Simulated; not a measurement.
Input file:

```
crystal:
  lattice:
    - [3.9333431541, 0.0, 0.0]
    - [-1.9666715771, 3.4063750933, 0.0]
    - [0.0, 0.0, 9.5990957099]
  atoms:
    - { symbol: Si, position: [0.3333333333, 0.6666666667, 0.5396820658] }
    - { symbol: Si, position: [0.6666666667, 0.3333333333, 0.2140555] }
    - { symbol: Si, position: [0.3333333333, 0.6666666667, 0.7859445] }
    - { symbol: Si, position: [0.6666666667, 0.3333333333, 0.4603179342] }
    - { symbol: Ge, position: [0.0, 0.0, 0.8705215655] }
    - { symbol: Ge, position: [0.0, 0.0, 0.1294784345] }
basis:
  ecutwfc: 420
kpoints:
  mp_grid: { grid: [12, 12, 4] }
hamiltonian:
  xc: pbe
scf:
  occupations: { method: gaussian, width: 0.02 }
output:
  forces: true
  stress: true
  eigenvalues: true
  write_density: true
  write_potential: true
  elf: true
  volumetric_format: npy
relax:
  adjacent_minimum: "off"
  f_tol: 0.01
  max_steps: 80
  cell: { stress_tol: 0.05 }
```

Run with:

```sh
dft run input.yaml --threads 1 --pin off --max-ram 2560MiB --backend cpu --events-out ev --progress --plain --runs-dir out
```

Below, planes, directions and counts refer to the conventional cell (a = 3.93 Å, b = 3.93 Å, c = 9.62 Å, α = 90.00°, β = 90.00°, γ = 120.00°).

The fields are those of the run's last geometry, not of the input's.

Space group P-3m1; a structure generated by program, which may or may not match a known phase.

The calculation used an electronic-structure code, DFT PBE, scalar-relativistic, plane waves, PAW.

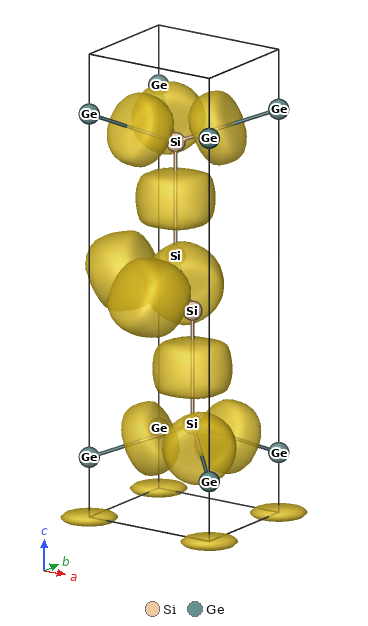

Si₂Ge. Isosurface of the ELF at 0.7 (yellow), seen slightly off an axis. Core shells and regions of very low density are left out. Sticks mark near contacts.

Core electrons are frozen (PAW), and the valence fields are smoothed inside the atomic spheres.

Describe the localisation domains.

The surface consists of one region between bonded Ge–Ge atoms (shared pairs), six regions between bonded Ge–Si atoms (shared pairs) and five regions between bonded Si–Si atoms (shared pairs), counted in one cell of 6 atoms. Regions shared between cells count once.

Values along some short contacts:
Si–Si (2.37 Å): the ELF peaks at about 0.95 between the atoms, as expected for localised, covalent bonding. Si–Ge (2.41 Å): the ELF peaks at about 0.95 between the atoms, as expected for localised, covalent bonding.

The PBE cell relaxation behind this (6 atoms in its input) took 63 s of wall time on one thread of Arm Neoverse V2, with a peak memory of 0.49 GiB. The host was shared, so the time is rough. The program was a development build.
